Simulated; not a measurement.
# How the conductance of Ir/LiH/Pd changes with thickness

Wanted: T(E), the conductance and its decay constant for Ir/LiH/Pd. The lower electrode is Ir fcc(111), the upper one Pd fcc(111); the barrier is LiH rock salt(111) (H and H faces). In the first transport cell, after relaxation, the nearest pair of electrode and barrier is Ir–H at 1.88 Å, at a slant, at the lower face and Pd–H at 1.81 Å, at a slant, at the upper one. All share a net of side 2.737 Å, which strains the lower electrode by +0.0 %, the upper one by -1.8 % and the barrier by -3.5 %, against typed lattice constants near PBE's. The first steps treat the bulk electrodes alone.

Method: PBE DFT, plane waves, PAW files, in the first sound run; inputs show where later runs differ.

### 1. Starting point

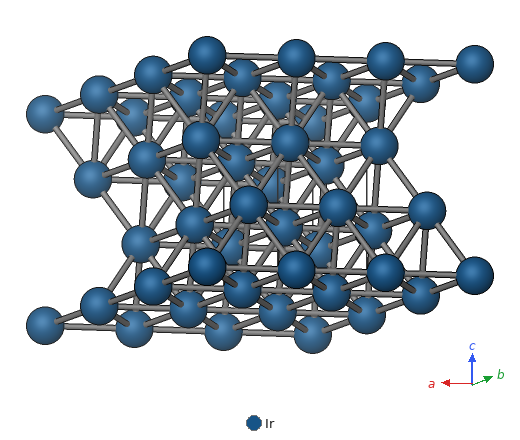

The cell as given, from a free direction (iridium blue). 3×3×1 cells are drawn. Some periodic images of atoms are drawn too.

### 2. Layer spacing of the electrode, electrode Ir fcc(111)

The electrode is held to the junction's net and relaxed along the normal; its spacing is used for the ideal lead layers.

Contents of input.yaml:

```yaml
crystal:
  lattice:
    - [2.737, 0.0, 0.0]
    - [-1.3685, 2.3703115302, 0.0]
    - [0.0, 0.0, 6.7021848648]
  atoms:
    - { symbol: Ir, position: [0.0, 0.0, 0.0] }
    - { symbol: Ir, position: [0.3333333333, 0.6666666667, 0.3333333333] }
    - { symbol: Ir, position: [0.6666666667, 0.3333333333, 0.6666666667] }
kpoints:
  mp_grid: { grid: [18, 18, 5] }
scf:
  occupations: { method: fermi_dirac, width: 0.1 }
  max_iter: 150
hamiltonian:
  xc: pbe
relax:
  f_tol: 0.01
  max_steps: 40
  cell: { fix: [a, b, angles] }
```

Run with:

```sh
> dft run input.yaml --threads 4 --pin off --max-ram 10240MiB --backend cpu --events-out ev --progress --plain --runs-dir out
```

Numbers of over 12 decimals in the logs are rounded to 6 here.

Output:

```text
Engine: dft, aarch64-unknown-linux-gnu
Pseudopotentials: kind: paw
Pseudopotential: Ir, paw, valence charge 17, recommended cutoff 420 eV (normal), Ir.paw
Functional definition: PBE
  parameter kappa = 0.804
  parameter beta = 0.066725
  exchange = pbe_x(kappa = kappa, mu = beta*pi^2/3)
  correlation = pbe_c(beta = beta)
Crystal: 3 atoms, lattice volume = 43.481 Å³
Basis set: ecut = 420 eV, 857 PW (Γ), exchange–correlation on 40×40×90 points (8 copies of the dense FFT grid, shifted against one another)
Bands: 31, of which v1, the nominal top of the filled ones, is band 26 counted from 1 (25 counted from 0)
Symmetry: 36 space group operations
Space group: R-3m (ITA 166), of the structure as read, at distance tolerance 3.5e-5 Å
k-points: 165 of 1620
Non-local potential: Ir, projectors of the file, l = 0: 3, l = 1: 2, l = 2: 2, l = 3: 1
PAW form: soft (Blöchl's): semilocal exchange-correlation on the pseudo side does not see the compensation charge
PAW one-centre angular grid: Ir, 590 points (default); XC on 64 Gauss nodes
Initial density: superposition of atomic densities (neutral atoms: chi_scale 0, normalization atom), corrected by the library's trained network
Initial wavefunctions: pseudopotential atomic-orbital guess
Functional: x = pbe(κ = 0.804, μ = 0.219515), c = pbe(β = 0.066725)
SCF iter   1: F=—  HF=-35805.971465 eV  |F-HF|=—  |Δ(HF+E_count)|=         —  Δρ=3.92e-3  dr2=9.06e-4  ethr=1.77e-3  ⟨swp⟩=5.0  Hψ=17085  notcnv=0
preconditioner: auto → Kerker (q_TF=auto, 2.802 Å⁻¹)  [metal: Δε(μ)=0.004 eV  Ē_g=7.258 eV  σ=0.100 eV  W_gap=0.01  n_scr=10 (ndim 8)  ℏωp=29.3 eV  f_vac=0.000  D(μ)=2.81/eV (n_scr^D=36)]
SCF iter   2: F=—  HF=-35805.975490 eV  |F-HF|=—  |Δ(HF+E_count)|=   4.03e-3  Δρ=2.23e-3  dr2=3.10e-4  ethr=1.78e-6  ⟨swp⟩=2.9  Hψ=11251  notcnv=0
SCF iter   3: F=—  HF=-35805.976574 eV  |F-HF|=—  |Δ(HF+E_count)|=   1.08e-3  Δρ=1.48e-4  dr2=3.32e-6  ethr=6.09e-7  ⟨swp⟩=2.0  Hψ=7373  notcnv=0
SCF iter   4: F=—  HF=-35805.976538 eV  |F-HF|=—  |Δ(HF+E_count)|=   3.54e-5  Δρ=6.64e-5  dr2=6.85e-7  ethr=6.51e-9  ⟨swp⟩=2.4  Hψ=7209  notcnv=0
iter 5 did not close the SCF: its close was put off for the readings that it lacked (scf_convergence_deferred on its scf_iter line)
SCF iter   5: F=-35805.976539 eV  HF=-35805.976539 eV  |F-HF|=4.72e-9  |Δ(HF+E_count)|=   5.09e-7  Δρ=7.48e-6  dr2=1.27e-8  ethr=1.34e-9  ⟨swp⟩=2.0  Hψ=6959  notcnv=0
SCF iter   6: F=-35805.976539 eV  HF=-35805.976539 eV  |F-HF|=2.04e-10  |Δ(HF+E_count)|=   5.92e-9  Δρ=1.61e-6  dr2=8.06e-10  ethr=2.49e-11  ⟨swp⟩=1.8  Hψ=16202  notcnv=0
SCF 1 converged in 6 iterations: F = -35805.976539 eV  dr2 = 8.06e-10
  greatest PAW one-centre occupation: 1.000 electrons in one spin orbital (limit 2), on the Ir atom at site 2 (counted from 0), in its partial waves of l = 0
relax step   1: F+E_penalty+E_count = -35805.97653882 eV  Δ(F+E_penalty+E_count) = +0.000e0 eV  max|allowed force component| = 3.682e-27 eV/Å  Δτ_max = 0.0000 Å  P = +0.339 GPa  Ω = 43.481 Å³  fix = [a, b, alpha, beta, gamma]  reactions: a +0.191, b +0.191 GPa  (6 SCF iters, dr2 threshold 1.00e-7 eV, accepted)
Crystal: 3 atoms, lattice volume = 43.590 Å³
Initial density: handed on by an earlier stage of this run
Initial wavefunctions: those handed on with the density
iter 1 solved again at ethr=2.34e-8 eV; its pass at ethr=3.10e-3 eV (dr2=1.19e-5 eV) is discarded
SCF iter   1: F=—  HF=-35805.976362 eV  |F-HF|=—  |Δ(HF+E_count)|=         —  Δρ=2.41e-4  dr2=1.17e-5  ethr=2.34e-8  ⟨swp⟩=3.0  Hψ=24650  notcnv=0
preconditioner: auto → Kerker (q_TF=auto, 2.801 Å⁻¹)  [metal: Δε(μ)=0.007 eV  Ē_g=7.233 eV  σ=0.100 eV  W_gap=0.02  n_scr=10 (ndim 8)  ℏωp=29.2 eV  f_vac=0.000  D(μ)=2.82/eV (n_scr^D=36)]
SCF iter   2: F=—  HF=-35805.976334 eV  |F-HF|=—  |Δ(HF+E_count)|=   2.81e-5  Δρ=1.40e-4  dr2=4.34e-6  ethr=2.30e-8  ⟨swp⟩=1.0  Hψ=5115  notcnv=0
iter 3 did not close the SCF: its close was put off for the readings that it lacked (scf_convergence_deferred on its scf_iter line)
SCF iter   3: F=-35805.976333 eV  HF=-35805.976333 eV  |F-HF|=1.72e-8  |Δ(HF+E_count)|=   7.74e-7  Δρ=1.63e-5  dr2=7.51e-8  ethr=8.51e-9  ⟨swp⟩=2.4  Hψ=7496  notcnv=0
iter 4 did not close the SCF: its close was put off for the readings that it lacked (scf_convergence_deferred on its scf_iter line)
SCF iter   4: F=-35805.976333 eV  HF=-35805.976333 eV  |F-HF|=1.16e-10  |Δ(HF+E_count)|=   8.61e-9  Δρ=2.26e-6  dr2=9.48e-10  ethr=1.47e-10  ⟨swp⟩=2.2  Hψ=8008  notcnv=0
iter 5 did not close the SCF: its close was put off for the readings that it lacked (scf_convergence_deferred on its scf_iter line)
SCF iter   5: F=-35805.976333 eV  HF=-35805.976333 eV  |F-HF|=2.18e-11  |Δ(HF+E_count)|=  2.04e-10  Δρ=3.23e-7  dr2=2.28e-11  ethr=1.86e-12  ⟨swp⟩=2.4  Hψ=9144  notcnv=0
SCF iter   6: F=-35805.976333 eV  HF=-35805.976333 eV  |F-HF|=0.00e0  |Δ(HF+E_count)|=  7.28e-12  Δρ=5.93e-8  dr2=7.34e-13  ethr=1.00e-12  ⟨swp⟩=1.0  Hψ=10890  notcnv=0
SCF 2 converged in 6 iterations: F = -35805.976333 eV  dr2 = 7.34e-13
relax step   2: F+E_penalty+E_count = -35805.97633316 eV  Δ(F+E_penalty+E_count) = +2.057e-4 eV  max|allowed force component| = 9.843e-29 eV/Å  Δτ_max = 0.0000 Å  P = -0.523 GPa  Ω = 43.590 Å³  energy of the carried Pulay correction = -5.533e-5 eV  fix = [a, b, alpha, beta, gamma]  (6 SCF iters, dr2 threshold 3.00e-7 eV, rejected (line search))
Crystal: 3 atoms, lattice volume = 43.521 Å³
iter 1 solved again at ethr=9.67e-9 eV; its pass at ethr=3.10e-3 eV (dr2=4.93e-6 eV) is discarded
SCF iter   1: F=—  HF=-35805.976627 eV  |F-HF|=—  |Δ(HF+E_count)|=         —  Δρ=1.51e-4  dr2=4.59e-6  ethr=9.67e-9  ⟨swp⟩=3.0  Hψ=24629  notcnv=0
preconditioner: auto → Kerker (q_TF=auto, 2.801 Å⁻¹)  [metal: Δε(μ)=0.007 eV  Ē_g=7.249 eV  σ=0.100 eV  W_gap=0.02  n_scr=10 (ndim 8)  ℏωp=29.2 eV  f_vac=0.000  D(μ)=2.82/eV (n_scr^D=36)]
SCF iter   2: F=—  HF=-35805.976598 eV  |F-HF|=—  |Δ(HF+E_count)|=   2.87e-5  Δρ=8.78e-5  dr2=1.71e-6  ethr=9.01e-9  ⟨swp⟩=1.1  Hψ=5141  notcnv=0
SCF iter   3: F=—  HF=-35805.976598 eV  |F-HF|=—  |Δ(HF+E_count)|=   3.07e-7  Δρ=1.01e-5  dr2=2.87e-8  ethr=3.35e-9  ⟨swp⟩=2.4  Hψ=7506  notcnv=0
SCF iter   4: F=—  HF=-35805.976598 eV  |F-HF|=—  |Δ(HF+E_count)|=   3.00e-9  Δρ=1.46e-6  dr2=4.14e-10  ethr=5.62e-11  ⟨swp⟩=2.2  Hψ=8055  notcnv=0
iter 5 did not close the SCF: its close was put off for the readings that it lacked (scf_convergence_deferred on its scf_iter line)
SCF iter   5: F=-35805.976598 eV  HF=-35805.976598 eV  |F-HF|=7.28e-12  |Δ(HF+E_count)|=  4.37e-11  Δρ=1.93e-7  dr2=8.43e-12  ethr=1.00e-12  ⟨swp⟩=2.3  Hψ=8828  notcnv=0
SCF iter   6: F=-35805.976598 eV  HF=-35805.976598 eV  |F-HF|=1.46e-11  |Δ(HF+E_count)|=    0.00e0  Δρ=3.75e-8  dr2=2.98e-13  ethr=1.00e-12  ⟨swp⟩=4.0  Hψ=20703  notcnv=0
SCF 3 converged in 6 iterations: F = -35805.976598 eV  dr2 = 2.98e-13
relax step   3: F+E_penalty+E_count = -35805.97659807 eV  Δ(F+E_penalty+E_count) = -5.924e-5 eV  max|allowed force component| = 5.049e-29 eV/Å  Δτ_max = 0.0000 Å  P = +0.016 GPa  Ω = 43.521 Å³  energy of the carried Pulay correction = -2.062e-5 eV  fix = [a, b, alpha, beta, gamma]  reactions: a +0.026, b +0.026 GPa  (6 SCF iters, accepted)
Initial wavefunctions: pseudopotential atomic-orbital guess (no wavefunctions were taken with the density)
iter 1 solved again at ethr=1.02e-8 eV; its pass at ethr=3.10e-3 eV (dr2=5.22e-6 eV) is discarded
SCF iter   1: F=—  HF=-35805.976645 eV  |F-HF|=—  |Δ(HF+E_count)|=         —  Δρ=4.33e-6  dr2=1.39e-9  ethr=1.02e-8  ⟨swp⟩=4.2  Hψ=33615  notcnv=0
SCF iter   2: F=—  HF=-35805.976620 eV  |F-HF|=—  |Δ(HF+E_count)|=   2.54e-5  Δρ=1.99e-6  dr2=2.47e-10  ethr=2.73e-12  ⟨swp⟩=2.4  Hψ=10213  notcnv=0
iter 3 did not close the SCF: its close was put off for the readings that it lacked (scf_convergence_deferred on its scf_iter line)
SCF iter   3: F=-35805.976620 eV  HF=-35805.976620 eV  |F-HF|=2.18e-11  |Δ(HF+E_count)|=  1.02e-10  Δρ=3.90e-7  dr2=9.97e-12  ethr=1.00e-12  ⟨swp⟩=1.4  Hψ=6476  notcnv=0
iter 4 did not close the SCF: its close was put off for the readings that it lacked (scf_convergence_deferred on its scf_iter line)
SCF iter   4: F=-35805.976620 eV  HF=-35805.976620 eV  |F-HF|=2.18e-11  |Δ(HF+E_count)|=  7.28e-12  Δρ=3.44e-8  dr2=2.14e-13  ethr=1.00e-12  ⟨swp⟩=1.0  Hψ=5115  notcnv=0
iter 5 did not close the SCF: its close was put off for the readings that it lacked (scf_convergence_deferred on its scf_iter line)
SCF iter   5: F=-35805.976620 eV  HF=-35805.976620 eV  |F-HF|=2.91e-11  |Δ(HF+E_count)|=  1.46e-11  Δρ=6.66e-9  dr2=6.30e-15  ethr=1.00e-12  ⟨swp⟩=1.0  Hψ=5115  notcnv=0
iter 6 did not close the SCF: its close was put off for the readings that it lacked (scf_convergence_deferred on its scf_iter line)
SCF iter   6: F=-35805.976620 eV  HF=-35805.976620 eV  |F-HF|=7.28e-12  |Δ(HF+E_count)|=  2.18e-11  Δρ=1.64e-9  dr2=3.90e-16  ethr=1.00e-12  ⟨swp⟩=1.0  Hψ=5115  notcnv=0
SCF iter   7: F=-35805.976620 eV  HF=-35805.976620 eV  |F-HF|=7.28e-12  |Δ(HF+E_count)|=  7.28e-12  Δρ=4.72e-10  dr2=2.61e-17  ethr=1.00e-12  ⟨swp⟩=1.5  Hψ=11142  notcnv=0
SCF 4 converged in 7 iterations: F = -35805.976620 eV  dr2 = 2.61e-17
relax step   4: F+E_penalty+E_count = -35805.97661981 eV  Δ(F+E_penalty+E_count) = -2.174e-5 eV  max|allowed force component| = 8.257e-29 eV/Å  Δτ_max = 0.0000 Å  P = +0.015 GPa  Ω = 43.521 Å³  fix = [a, b, alpha, beta, gamma]  reactions: a +0.025, b +0.025 GPa  stress off target by 6.22e-3 GPa on what of the cell is left free  SCF on the basis re-selected at this cell (its energy is not comparable with the rows above)  (7 SCF iters)
basis re-selected at this cell: Δ(F+E_penalty+E_count) = -2.174e-5 eV, ΔP = -0.001 GPa vs the last step (what re-selecting the basis moved, of the pressure what is left beyond the Pulay correction that the steps carried, after the strain that the cell walked since its last selection, with what the two solves' SCF thresholds leave and, on support functions, any second-order correction that the steps lacked; it is no m [...]
SCF converged after 7 iterations
Free energy (F): -35805.976620 eV
Harris-Foulkes:  -35805.976620 eV  (|F-HF|=7.28e-12)
Internal energy: -35805.882990 eV  (E = F + TS)
E sigma→0 (E₀):  -35805.929805 eV
Entropy (-TS):   -0.093630 eV (-31.210 meV/atom)
Fermi energy:    25.012096 eV
--- Per-component energies (eV) ---
  E_band       = -282.386633
  E_kinetic    = 1867.243100
  E_local      = -3277.454399  (includes V_loc(G=0)·N_el)
  E_nonlocal   = 217.589767
  E_hartree    = 1252.622435
  E_xc         = -803.480215
  E_vxc        = -899.725976  (∫ρ·V_xc dr)
  E_paw        = -27669.976600  (= ΣΔE_a)
  E_vpaw       = -695.284154  (= ΣTr[D̂ρ^β])
  E_aug_tail   = 0.000161  (compensation charges beyond the density's cutoff)
  E_ewald      = -7392.427237
  E_smearing   = -0.093630  (= −TS)
  E_closure    = 0.000000  (closes the sum)
  Σ components = -35805.976620   (vs F -35805.976620, Δ=0.00e0)
--- Forces (eV/Å), atoms counted from 1 ---
  atom   1  Ir     0.00000000     0.00000000     0.00000000
  atom   2  Ir     0.00000000     0.00000000     0.00000000
  atom   3  Ir    -0.00000000     0.00000000     0.00000000
  max |Σ_I F_I| component: 1.56e-28 eV/Å
--- Stress (GPa, compression-positive) ---
        0.025323       0.000000       0.000000
        0.000000       0.025323      -0.000000
        0.000000      -0.000000      -0.006223
  P = ⅓ Tr σ = 0.0148 GPa (0.148 kbar)
--- Relaxed structure (3 steps of the walk, 2 accepted, 1 SCFs on fresh bases) ---
  F+E_penalty+E_count = -35805.97661981 eV   max|allowed force component| = 8.257e-29 eV/Å   (the final SCF, on the basis selected at the relaxed cell)
  cell:  # Å, volume = 43.5213 Å³
    - [2.737000, 0, 0]
    - [-1.368500, 2.370312, 0]
    - [0, 0, 6.708437]
  atoms:
    - { symbol: Ir, position: [0, 0, 0] }
    - { symbol: Ir, position: [0.333333, 0.666667, 0.333333] }
    - { symbol: Ir, position: [0.666667, 0.333333, 0.666667] }
```

It took 8.8 s on 4 threads of Arm Neoverse V1, shared host; peak memory 0.46 GiB; 34 s of CPU time.

Little changed from the start: no atom moved by 0.005 Å and no cell edge by 0.1 %.

Numbers from this step:

```yaml
free_energy: -35805.9766 eV
fermi_energy: 25.01 eV
pressure: 0.01481 GPa
```

### 3. The strained electrode, electrode Pd fcc(111)

System of this step: Pd. The structure is trigonal, space group R-3m (No. 166). The conventional cell has a = 2.737 Å, b = 2.737 Å, c = 6.908 Å, α = 90.00°, β = 90.00°, γ = 120.00°. Nearest to Pd lie 12 Pd at 2.74 to 2.79 Å.

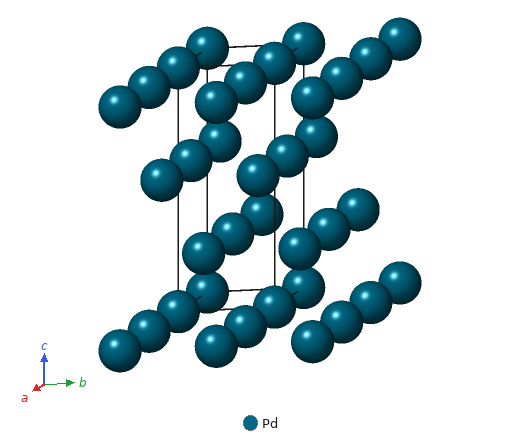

The cell of this step (palladium blue). 3×2×1 cells are drawn. Some periodic images of atoms are drawn too.

The electrode is held to the junction's net and relaxed along the normal; its spacing is used for the ideal lead layers.

input.yaml, the sections that differ from step 2:

```yaml
crystal:
  lattice:
    - [2.737, 0.0, 0.0]
    - [-1.3685, 2.3703115302, 0.0]
    - [0.0, 0.0, 6.9082989109]
  atoms:
    - { symbol: Pd, position: [0.0, 0.0, 0.0] }
    - { symbol: Pd, position: [0.3333333333, 0.6666666667, 0.3333333333] }
    - { symbol: Pd, position: [0.6666666667, 0.3333333333, 0.6666666667] }
# kpoints, scf, hamiltonian, relax: as in step 2
```

Output:

```text
[...]
Crystal: 3 atoms, lattice volume = 44.818 Å³
Basis set: ecut = 420 eV, 869 PW (Γ), exchange–correlation on 40×40×96 points (8 copies of the dense FFT grid, shifted against one another)
Bands: 33, of which v1, the nominal top of the filled ones, is band 27 counted from 1 (26 counted from 0)
Symmetry: 36 space group operations
[...]
k-points: 165 of 1620
[...]
SCF iter   1: F=—  HF=-20918.627347 eV  |F-HF|=—  |Δ(HF+E_count)|=         —  Δρ=3.59e-3  dr2=4.22e-3  ethr=1.77e-3  ⟨swp⟩=5.3  Hψ=22036  notcnv=0
[...]
SCF iter   6: F=-20918.627456 eV  HF=-20918.627456 eV  |F-HF|=1.45e-9  |Δ(HF+E_count)|=   3.12e-8  Δρ=3.94e-6  dr2=4.11e-9  ethr=1.84e-10  ⟨swp⟩=2.3  Hψ=16248  notcnv=0
SCF 1 converged in 6 iterations: F = -20918.627456 eV  dr2 = 4.11e-9
[...]
relax step   1: F+E_penalty+E_count = -20918.62745608 eV  Δ(F+E_penalty+E_count) = +0.000e0 eV  max|allowed force component| = 1.148e-26 eV/Å  Δτ_max = 0.0000 Å  P = +5.068 GPa  Ω = 44.818 Å³  fix = [a, b, alpha, beta, gamma]  reactions: a +6.734, b +6.734 GPa  (6 SCF iters, dr2 threshold 1.00e-7 eV, accepted)
Crystal: 3 atoms, lattice volume = 45.197 Å³
Basis set: ecut = 420 eV, 881 PW (Γ), exchange–correlation on 40×40×96 points (8 copies of the dense FFT grid, shifted against one another)
[...]
SCF iter   6: F=-20918.628672 eV  HF=-20918.628672 eV  |F-HF|=5.64e-10  |Δ(HF+E_count)|=   1.31e-8  Δρ=3.81e-6  dr2=4.93e-9  ethr=7.88e-11  ⟨swp⟩=2.0  Hψ=14173  notcnv=0
SCF 2 converged in 6 iterations: F = -20918.628672 eV  dr2 = 4.93e-9
relax step   2: F+E_penalty+E_count = -20918.62867212 eV  Δ(F+E_penalty+E_count) = -1.216e-3 eV  max|allowed force component| = 8.102e-27 eV/Å  Δτ_max = 0.0000 Å  P = +3.592 GPa  Ω = 45.197 Å³  energy of the carried Pulay correction = -1.552e-4 eV  fix = [a, b, alpha, beta, gamma]  reactions: a +5.662, b +5.662 GPa  (6 SCF iters, dr2 threshold 3.00e-7 eV, accepted)
Crystal: 3 atoms, lattice volume = 45.106 Å³
[...]
SCF iter   6: F=-20918.628869 eV  HF=-20918.628869 eV  |F-HF|=1.46e-11  |Δ(HF+E_count)|=   1.35e-9  Δρ=6.85e-7  dr2=1.47e-10  ethr=5.87e-12  ⟨swp⟩=1.0  Hψ=11788  notcnv=0
SCF 3 converged in 6 iterations: F = -20918.628869 eV  dr2 = 1.47e-10
relax step   3: F+E_penalty+E_count = -20918.62886932 eV  Δ(F+E_penalty+E_count) = -1.972e-4 eV  max|allowed force component| = 4.234e-27 eV/Å  Δτ_max = 0.0000 Å  P = +3.936 GPa  Ω = 45.106 Å³  energy of the carried Pulay correction = -1.181e-4 eV  fix = [a, b, alpha, beta, gamma]  reactions: a +5.912, b +5.912 GPa  (6 SCF iters, dr2 threshold 3.00e-7 eV, accepted)
[...]
SCF iter   8: F=-20918.628975 eV  HF=-20918.628975 eV  |F-HF|=7.28e-12  |Δ(HF+E_count)|=  7.28e-12  Δρ=4.88e-10  dr2=8.01e-17  ethr=1.00e-12  ⟨swp⟩=2.0  Hψ=13979  notcnv=0
SCF 4 converged in 8 iterations: F = -20918.628975 eV  dr2 = 8.01e-17
relax step   4: F+E_penalty+E_count = -20918.62897470 eV  Δ(F+E_penalty+E_count) = -1.054e-4 eV  max|allowed force component| = 4.610e-29 eV/Å  Δτ_max = 0.0000 Å  P = +3.933 GPa  Ω = 45.106 Å³  fix = [a, b, alpha, beta, gamma]  reactions: a +5.910, b +5.910 GPa  stress off target by 2.22e-2 GPa on what of the cell is left free  SCF on the basis re-selected at this cell (its energy is not comparable with the rows above)  (8 SCF iters)
[...]
SCF converged after 8 iterations
Free energy (F): -20918.628975 eV
[...]
Internal energy: -20918.443096 eV  (E = F + TS)
E sigma→0 (E₀):  -20918.536035 eV
Entropy (-TS):   -0.185879 eV (-61.960 meV/atom)
Fermi energy:    19.340567 eV
[...]
--- Stress (GPa, compression-positive) ---
        5.909893       0.000000       0.000000
       -0.000000       5.909893       0.000000
        0.000000       0.000000      -0.022183
  P = ⅓ Tr σ = 3.9325 GPa (39.325 kbar)
--- Relaxed structure (3 steps of the walk, 3 accepted, 1 SCFs on fresh bases) ---
[...]
cell:  # Å, volume = 45.1059 Å³
    - [2.737000, 0, 0]
    - [-1.368500, 2.370312, 0]
    - [0, 0, 6.952689]
  atoms:
    - { symbol: Pd, position: [0, 0, 0] }
    - { symbol: Pd, position: [0.333333, 0.666667, 0.333333] }
    - { symbol: Pd, position: [0.666667, 0.333333, 0.666667] }
```

It took 9 s on 4 threads; peak memory 0.46 GiB.

The steps of the relaxation:

```
step  energy less that of the first step (eV)  largest force component (eV/Å)  pressure (GPa)  volume (Å³)
   1                                   0.0000                          0.0000            5.07        44.82
   2                                  -0.0012                          0.0000            3.59        45.20
   3                                  -0.0014                          0.0000            3.94        45.11
  4*                                  -0.0015                          0.0000            3.93        45.11
```

Relaxation steps marked * repeat the geometry before them on a plane-wave basis chosen anew for their cell, so energy and pressure can jump there.

Forces are held to the 36 operations that the run works with; a distortion that breaks them can't arise in this run.

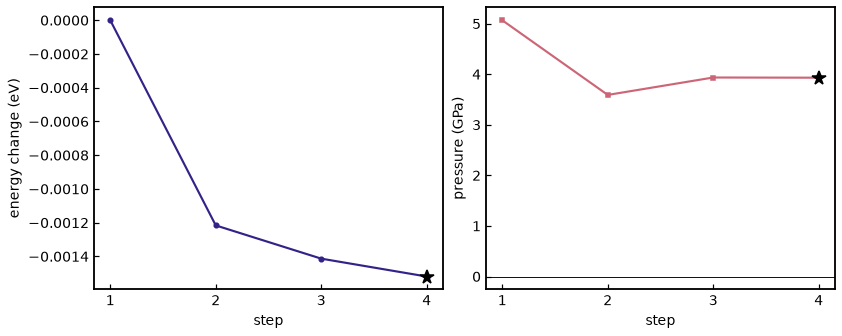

Energy and pressure along the relaxation. Stars mark steps on a basis chosen anew.

```
conventional cell, symmetrised  before  after  change
                         a (Å)   2.737  2.737  +0.0 %
                         b (Å)   2.737  2.737  +0.0 %
                         c (Å)   6.908  6.953  +0.6 %
              volume (Å³/atom)   14.94  15.04  +0.6 %
```

Final coordinates:

```
Pd
1.0
     2.73700    0.00000    0.00000
    -1.36850    2.37031    0.00000
     0.00000    0.00000    6.95269
Pd
3
Direct
  0.00000 0.00000 0.00000
  0.33333 0.66667 0.33333
  0.66667 0.33333 0.66667
```

Numbers from this step:

| Property | Result |
| --- | --- |
| free energy | -20918.6290 eV |
| Fermi energy | 19.34 eV |
| pressure | 3.933 GPa |

(Part 1 of 6 ends here.)

[Logs are printed without paths, hosts, clocks, repeated set-up lines and the standing remarks that a program may print on its own settings, such as how far it seeks lower states.]

[Hosts, paths, dates, database ids (printed as entryN), source tags and the programs' standing remarks are cut or masked in the printed files.]
